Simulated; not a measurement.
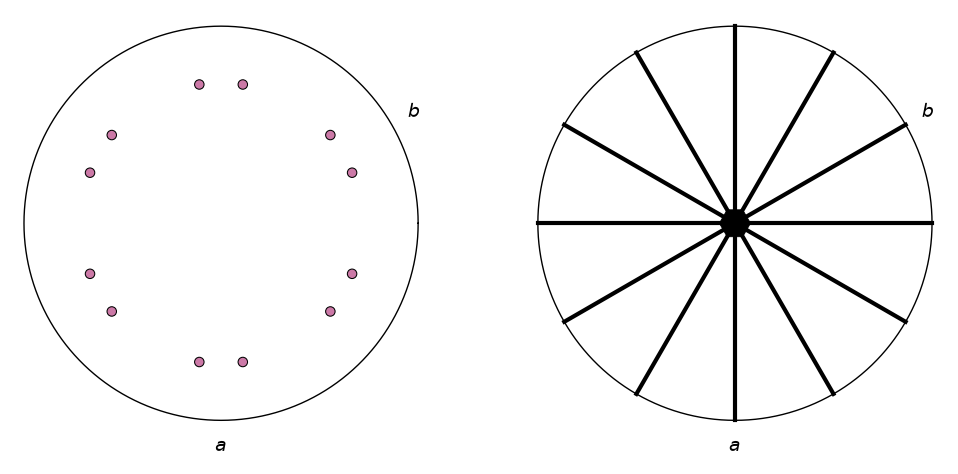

Stereographic projection: filled dots lie in the upper hemisphere, open rings in the lower; heavy lines are mirror planes (a heavy rim: a mirror in the plane of the page); lens, triangle, square and hexagon are 2-, 3-, 4- and 6-fold axes, a lens in an open square is −4, a triangle in an open hexagon −6; thin dashed diameters join the ends of axes that lie in the page; a small open circle marks inversion. The c axis points at the viewer. Left: one general form; right: the symmetry elements. Computed from the symmetry operations of a computed or model structure of composition GaSb, which need not be its known form.

> Identify the point group and its elements.

6mm (C6v), order 12, hexagonal system: one sixfold axis, six mirror planes.

> Can such a crystal be piezoelectric, pyroelectric or chiral?

It is not centrosymmetric; polar, so pyroelectricity and piezoelectricity are allowed; it is not chiral.

The PBE single point behind this (4 atoms in its input) took 1.6 s (wall time) on 4 threads (processor not recorded). Command: `dft run input.yaml --threads 4 --pin off --max-ram 3686MiB --backend cpu --events-out ev --progress --plain --runs-dir out`. The program was a development build.
